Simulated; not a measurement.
**What a change does: single-point calculation on WS**

System: WS (2 atoms in the cell).
Method of the first run: Kohn-Sham DFT of a periodic cell, HSE06 form with a typed share of exact exchange, built-in PAW, no spin polarisation.

The structure was built on a prototype by a generator; it need not be a known phase. Text and figures count atoms from 1; the logs count them from 0 in places.

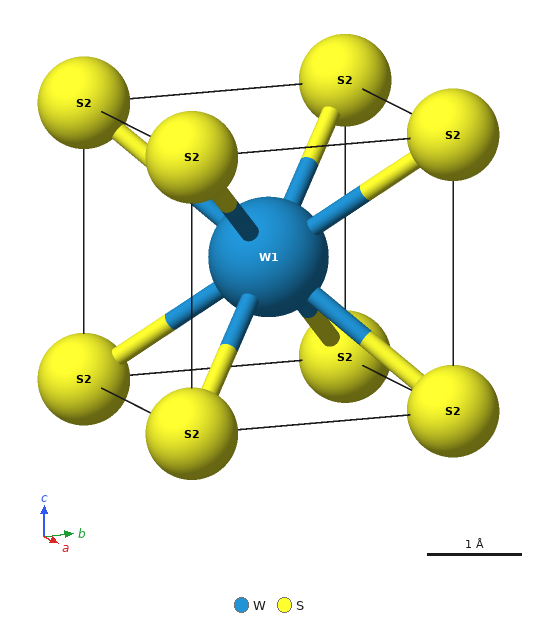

Fig. 1: The structure (ball-and-stick view of the cell of the calculation, seen at an oblique angle; atoms are numbered from 1 in the order of the input). An atom can appear more than once, as a periodic image. Near neighbours in the periodic cell (some may lie outside the picture): W has 8 S at 2.60 Å; S has 8 W at 2.60 Å.

**The input, the first run**
```yaml
crystal:
  lattice:
    - [3.00789, 0.0, 0.0]
    - [0.0, 3.00789, 0.0]
    - [0.0, 0.0, 3.00789]
  atoms:
    - { symbol: W, position: [0.5, 0.5, 0.5] }
    - { symbol: S, position: [0.0, 0.0, 0.0] }
hamiltonian:
  xc:
    exchange: pbe
    correlation: pbe
    exx: { coeff: 0.1, omega: 0.2078699 }
  pseudopotentials: { kind: paw }
kpoints:
  mp_grid: { grid: [5, 5, 5] }
scf:
  occupations: { method: fermi_dirac, width: 0.05 }
output:
  forces: true
  stress: true
  eigenvalues: true
```

Launched with:
```bash
dft run input.yaml --threads 2 --pin off --max-ram 5632MiB --backend cpu --events-out ev --progress --plain --runs-dir out
```

Hardware: 2 threads of Arm Neoverse V2, 112 GiB of memory available, shared host.

**Output, shortened to warnings, some set-up lines, iterations and results (the first run)**
```
Warning: output.stress: scf.convergence.dr2_threshold = 1e-7 eV (the SCF's general default) is looser than the 2e-10 eV advised for a printed stress (1e-10 eV for each atom of the cell: 2). What an SCF threshold leaves in a stress goes as its square root, and in the free energy as the threshold itself, and one threshold admits the most on a small cell: of the crystals measured, under no hybrid …
Warning: output.stress: scf.exx.energy_threshold = 1e-6 eV is looser than the 2e-8 eV advised for a stress under a hybrid functional (1e-8 eV for each atom of the cell: 2). Every SCF of the exchange loop can meet its threshold on dr2 while the loop round them stops early: no threshold on dr2 bounds what that leaves in the stress. Set scf.exx.energy_threshold to 2e-8 eV or tighter. The threshold …
Basis set: ecut = 420 eV, 515 PW (Γ), exchange–correlation on 48×48×48 points (8 copies of the dense FFT grid, shifted against one another)
Symmetry: 48 space group operations
k-points: 10 of 125
Initial density: superposition of atomic densities (neutral atoms: chi_scale 0, normalization atom), corrected by the library's trained network
[...]
SCF iter   1: F=—  HF=-11286.361224 eV  |F-HF|=—  |Δ(HF+E_count)|=         —  Δρ=4.45e-3  dr2=4.47e-3  ethr=1.77e-3  ⟨swp⟩=5.2  Hψ=548  notcnv=0
SCF iter   2: F=—  HF=-11286.361046 eV  |F-HF|=—  |Δ(HF+E_count)|=   1.78e-4  Δρ=2.81e-3  dr2=2.03e-3  ethr=2.23e-5  ⟨swp⟩=2.9  Hψ=270  notcnv=0  defer=1
SCF iter   3: F=—  HF=-11286.360918 eV  |F-HF|=—  |Δ(HF+E_count)|=   1.27e-4  Δρ=2.06e-4  dr2=6.22e-6  ethr=2.78e-8  ⟨swp⟩=3.8  Hψ=668  notcnv=0
SCF iter   4: F=—  HF=-11286.360930 eV  |F-HF|=—  |Δ(HF+E_count)|=   1.20e-5  Δρ=4.27e-5  dr2=5.76e-7  ethr=2.78e-8  ⟨swp⟩=3.0  Hψ=338  notcnv=0
SCF iter   5: F=—  HF=-11286.360930 eV  |F-HF|=—  |Δ(HF+E_count)|=   1.64e-7  Δρ=5.30e-6  dr2=1.78e-9  ethr=2.88e-9  ⟨swp⟩=3.0  Hψ=298  notcnv=0
[... 8 lines ...]
SCF iter   7: F=-11286.845814 eV  HF=-11286.845814 eV  |F-HF|=3.43e-9  |Δ(HF+E_count)|=   4.05e-7  Δρ=4.40e-6  dr2=1.68e-8  ethr=2.12e-9  ⟨swp⟩=3.0  Hψ=306  notcnv=0
SCF 2 converged in 7 iterations: F = -11286.845814 eV  dr2 = 1.68e-8
SCF iter   1: F=—  HF=-11286.845816 eV  |F-HF|=—  |Δ(HF+E_count)|=         —  Δρ=8.26e-6  dr2=7.01e-9  ethr=3.78e-9  ⟨swp⟩=4.6  Hψ=408  notcnv=0
SCF iter   2: F=-11286.845816 eV  HF=-11286.845816 eV  |F-HF|=5.88e-10  |Δ(HF+E_count)|=   3.03e-9  Δρ=3.52e-6  dr2=1.12e-9  ethr=3.48e-11  ⟨swp⟩=3.1  Hψ=321  notcnv=0
SCF 3 converged in 2 iterations: F = -11286.845816 eV  dr2 = 1.12e-9
  Residual-converged pass: ⟨swp⟩=2.6  Hψ=249  notcnv=0  max |occ|·‖R‖ = 2.4e-6 eV (tolerance 2.4e-6 eV)  dr2=1.12e-9  dr2_onsite=1.52e-10  max |Δocc| = 4.2e-12
hybrid outer 2: dexx = +1.555e-9 eV, tail = 2.56e-9 eV, Δε = 2.41e-4 eV (about 2.83e-5 eV left of the loop's levels)
hybrid SCF converged: 2 outer / 9 inner (+6 warm-up), last move |dexx| = 1.55e-9 eV, tail = 2.56e-9 eV
Stability not checked: this state was not tested for a lower state beside it, because the functional holds exact exchange (a hybrid, or Hartree-Fock), whose exchange loop this test does not read (fock_operator; see scf.lower_state_search)
Free energy (F): -11286.845816 eV
Frozen-core exchange: fock
Harris-Foulkes:  -11286.845816 eV  (|F-HF|=5.88e-10)
Internal energy: -11286.825975 eV  (E = F + TS)
E sigma→0 (E₀):  -11286.835896 eV
Entropy (-TS):   -0.019841 eV (-9.921 meV/atom)
Fermi energy:    20.336574 eV
--- Per-component energies (eV) ---
  E_band       = -68.670830
  E_kinetic    = 563.368529
  E_local      = -714.104370  (includes V_loc(G=0)·N_el)
  E_nonlocal   = 29.490225
  E_hartree    = 263.140474
  E_xc         = -336.321648
  E_vxc        = -302.272264  (∫ρ·V_xc dr)
  E_exx        = -20.810987  (= α·E_x^exact, valence–valence)
  E_paw        = -9172.262061  (= ΣΔE_a)
  E_vpaw       = -129.811602  (= ΣTr[D̂ρ^β])
  E_aug_tail   = -0.000061  (compensation charges beyond the density's cutoff)
  E_ewald      = -1898.108939
  E_core_change = -1.217138  (= ΣΔE_core)
  E_smearing   = -0.019841  (= −TS)
  E_closure    = 0.000000  (closes the sum)
  Σ components = -11286.845816   (vs F -11286.845816, Δ=1.82e-12)
--- Forces (eV/Å), atoms counted from 1 ---
  atom   1  W      0.00000000     0.00000000     0.00000000
  atom   2  S     -0.00000000     0.00000000     0.00000000
  max |Σ_I F_I| component: 2.15e-29 eV/Å
--- Stress (GPa, compression-positive) ---
       -3.116324      -0.000000      -0.000000
       -0.000000      -3.116324      -0.000000
        0.000000       0.000000      -3.116324
  P = ⅓ Tr σ = -3.1163 GPa (-31.163 kbar)
```

For the second run the input was changed thus:
```diff
-    exx: { coeff: 0.1, omega: 0.2078699 }
+    exx: { coeff: 0.25, omega: 0.2078699 }
```

Predict how the results change.

The total energies belong to different methods, so their difference says nothing on which is more stable or more accurate. The pressure goes from −3.12 to −7.96 GPa. The SCF takes 17 iterations against 15.

**Output, shortened to warnings, some set-up lines, iterations and results (the second run)**
```
Warning: output.stress: scf.convergence.dr2_threshold = 1e-7 eV (the SCF's general default) is looser than the 2e-10 eV advised for a printed stress (1e-10 eV for each atom of the cell: 2). What an SCF threshold leaves in a stress goes as its square root, and in the free energy as the threshold itself, and one threshold admits the most on a small cell: of the crystals measured, under no hybrid …
Warning: output.stress: scf.exx.energy_threshold = 1e-6 eV is looser than the 2e-8 eV advised for a stress under a hybrid functional (1e-8 eV for each atom of the cell: 2). Every SCF of the exchange loop can meet its threshold on dr2 while the loop round them stops early: no threshold on dr2 bounds what that leaves in the stress. Set scf.exx.energy_threshold to 2e-8 eV or tighter. The threshold …
Basis set: ecut = 420 eV, 515 PW (Γ), exchange–correlation on 48×48×48 points (8 copies of the dense FFT grid, shifted against one another)
Symmetry: 48 space group operations
k-points: 10 of 125
Initial density: superposition of atomic densities (neutral atoms: chi_scale 0, normalization atom), corrected by the library's trained network
[...]
SCF iter   1: F=—  HF=-11286.363130 eV  |F-HF|=—  |Δ(HF+E_count)|=         —  Δρ=6.51e-3  dr2=1.36e-2  ethr=1.77e-3  ⟨swp⟩=5.2  Hψ=548  notcnv=0
SCF iter   2: F=—  HF=-11286.360896 eV  |F-HF|=—  |Δ(HF+E_count)|=   2.23e-3  Δρ=4.12e-3  dr2=6.14e-3  ethr=6.82e-5  ⟨swp⟩=2.4  Hψ=266  notcnv=0  defer=1
SCF iter   3: F=—  HF=-11286.359510 eV  |F-HF|=—  |Δ(HF+E_count)|=   1.39e-3  Δρ=3.66e-4  dr2=1.70e-5  ethr=6.92e-8  ⟨swp⟩=3.7  Hψ=679  notcnv=0
SCF iter   4: F=—  HF=-11286.359516 eV  |F-HF|=—  |Δ(HF+E_count)|=   5.52e-6  Δρ=5.72e-5  dr2=1.36e-6  ethr=6.92e-8  ⟨swp⟩=3.0  Hψ=303  notcnv=0
SCF iter   5: F=—  HF=-11286.359516 eV  |F-HF|=—  |Δ(HF+E_count)|=   2.82e-7  Δρ=9.52e-6  dr2=1.76e-8  ethr=6.81e-9  ⟨swp⟩=2.9  Hψ=266  notcnv=0
[... 10 lines ...]
SCF iter   1: F=—  HF=-11287.599546 eV  |F-HF|=—  |Δ(HF+E_count)|=         —  Δρ=6.52e-5  dr2=4.53e-7  ethr=1.48e-7  ⟨swp⟩=4.2  Hψ=390  notcnv=0
SCF iter   2: F=—  HF=-11287.599546 eV  |F-HF|=—  |Δ(HF+E_count)|=   9.82e-8  Δρ=2.94e-5  dr2=1.05e-7  ethr=2.24e-9  ⟨swp⟩=3.2  Hψ=283  notcnv=0
SCF iter   3: F=—  HF=-11287.599546 eV  |F-HF|=—  |Δ(HF+E_count)|=   2.89e-8  Δρ=1.05e-5  dr2=1.43e-8  ethr=5.14e-10  ⟨swp⟩=2.8  Hψ=264  notcnv=0  defer=1
SCF iter   4: F=-11287.599546 eV  HF=-11287.599546 eV  |F-HF|=7.26e-10  |Δ(HF+E_count)|=   5.87e-9  Δρ=1.84e-6  dr2=9.30e-10  ethr=6.76e-11  ⟨swp⟩=3.1  Hψ=300  notcnv=0
SCF 3 converged in 4 iterations: F = -11287.599546 eV  dr2 = 9.30e-10
  Residual-converged pass: ⟨swp⟩=2.9  Hψ=261  notcnv=0  max |occ|·‖R‖ = 2.4e-6 eV (tolerance 2.4e-6 eV)  dr2=9.05e-10  dr2_onsite=3.05e-11  max |Δocc| = 1.5e-11
hybrid outer 2: dexx = +1.632e-7 eV, tail = 5.74e-9 eV, Δε = 2.49e-3 eV (about 7.39e-5 eV left of the loop's levels)
hybrid SCF converged: 2 outer / 10 inner (+7 warm-up), last move |dexx| = 1.63e-7 eV, tail = 5.74e-9 eV
Stability not checked: this state was not tested for a lower state beside it, because the functional holds exact exchange (a hybrid, or Hartree-Fock), whose exchange loop this test does not read (fock_operator; see scf.lower_state_search)
Free energy (F): -11287.599546 eV
Frozen-core exchange: fock
Harris-Foulkes:  -11287.599546 eV  (|F-HF|=7.26e-10)
Internal energy: -11287.579801 eV  (E = F + TS)
E sigma→0 (E₀):  -11287.589674 eV
Entropy (-TS):   -0.019745 eV (-9.872 meV/atom)
Fermi energy:    20.402537 eV
--- Per-component energies (eV) ---
  E_band       = -89.891886
  E_kinetic    = 562.127613
  E_local      = -710.456947  (includes V_loc(G=0)·N_el)
  E_nonlocal   = 29.980381
  E_hartree    = 261.249463
  E_xc         = -291.760022
  E_vxc        = -261.867475  (∫ρ·V_xc dr)
  E_exx        = -51.990094  (= α·E_x^exact, valence–valence)
  E_paw        = -9185.605009  (= ΣΔE_a)
  E_vpaw       = -128.194319  (= ΣTr[D̂ρ^β])
  E_aug_tail   = -0.000061  (compensation charges beyond the density's cutoff)
  E_ewald      = -1898.108939
  E_core_change = -3.016187  (= ΣΔE_core)
  E_smearing   = -0.019745  (= −TS)
  E_closure    = -0.000000  (closes the sum)
  Σ components = -11287.599546   (vs F -11287.599546, Δ=0.00e0)
--- Forces (eV/Å), atoms counted from 1 ---
  atom   1  W      0.00000000    -0.00000000    -0.00000000
  atom   2  S     -0.00000000     0.00000000     0.00000000
  max |Σ_I F_I| component: 6.66e-29 eV/Å
--- Stress (GPa, compression-positive) ---
       -7.957464      -0.000000       0.000000
       -0.000000      -7.957464       0.000000
        0.000000      -0.000000      -7.957464
  P = ⅓ Tr σ = -7.9575 GPa (-79.575 kbar)
```

**The two runs side by side**

| quantity | the first run | the second run |
| --- | --- | --- |
| outcome | converged | converged |
| free energy per atom (eV) | −5643.4229 | −5643.7998 |
| energy per atom, smearing taken to zero (eV) | −5643.4179 | −5643.7948 |
| gap on the mesh (eV) | 0.00 | 0.00 |
| pressure (GPa) | −3.12 | −7.96 |
| largest force (eV/Å) | 0.000 | 0.000 |
| SCF iterations | 15 | 17 |
| irreducible k-points | 10 | 10 |
| plane waves at Γ | 515 | 515 |
| wall time (shared host) | 7.4 s | 7.3 s |

For both runs: Warnings: the exchange loop's threshold is looser than advised for the stress; the SCF threshold is looser than advised for the printed stress. Spin–orbit coupling is left out, which matters for W. For the second run: The cell is under a tension of 8.0 GPa at this level, so it is not at its volume of zero pressure.
